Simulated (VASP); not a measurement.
LiBe

```
Li Be
1.0
     5.52950    0.00000    0.00000
     0.00000    0.00000   -5.52950
     0.00000    5.52950    0.00000
Li Be
4 4
Direct
  0.75000 0.75000 0.25000
  0.25000 0.75000 0.75000
  0.25000 0.25000 0.25000
  0.75000 0.25000 0.75000
  0.50000 0.50000 0.00000
  0.00000 0.50000 0.50000
  0.00000 0.00000 0.00000
  0.50000 0.00000 0.50000
```

Space group F-43m; a generated structure, not necessarily the stable one.

Level of theory: Kohn-Sham DFT of a periodic cell, PBE, VASP PAW PBE potentials, recommended (VASP).

Core electrons are frozen (PAW), and the valence fields are smoothed inside the atomic spheres.

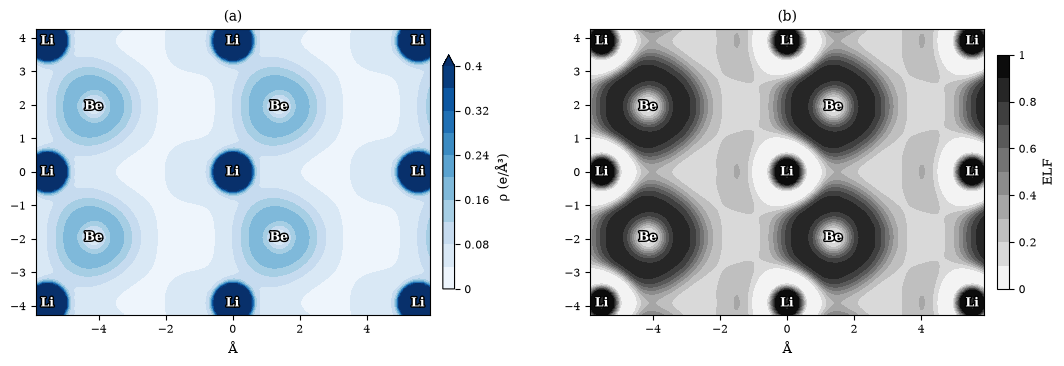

Figure 1. (a) valence charge density (pseudo); (b) electron localisation function on the (101) plane of the conventional cell.

### What does the map show?

Atoms in the plane: Li and Be.
Li–Be (2.39 Å): the density is about 0.12 e/Å³ at the midpoint; the ELF peaks at about 0.85 between the atoms.
Between the atoms the lowest density in this plane is 0.03 e/Å³.

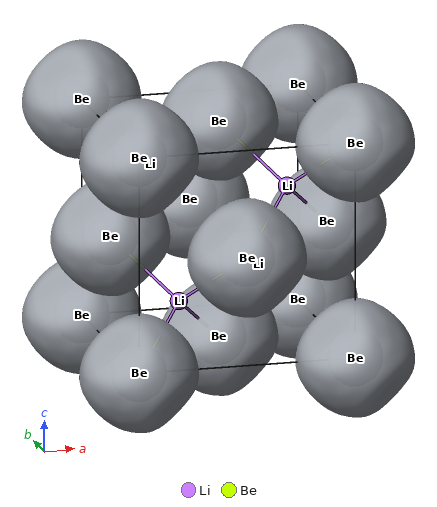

Figure 2. Isosurface of the ELF at 0.65 (grey), seen slightly off an axis. Only the valence region is drawn (cores and ρ < 0.01 e/Å³ removed). Sticks mark near contacts.

### Where are the electrons localised?

At this value the surface marks out four regions wrapped around Be (the valence shell of each), counted in one cell of 8 atoms. Any copies at cell faces, edges or corners count once.

Run time: the PBE single point behind this (2 atoms in its input) needed 6.3 s of wall time on one MPI rank of Intel Xeon 6975P-C (Granite Rapids). Command: `mpirun -np 1 vasp_std > vasp.out`. The host was shared with other jobs.
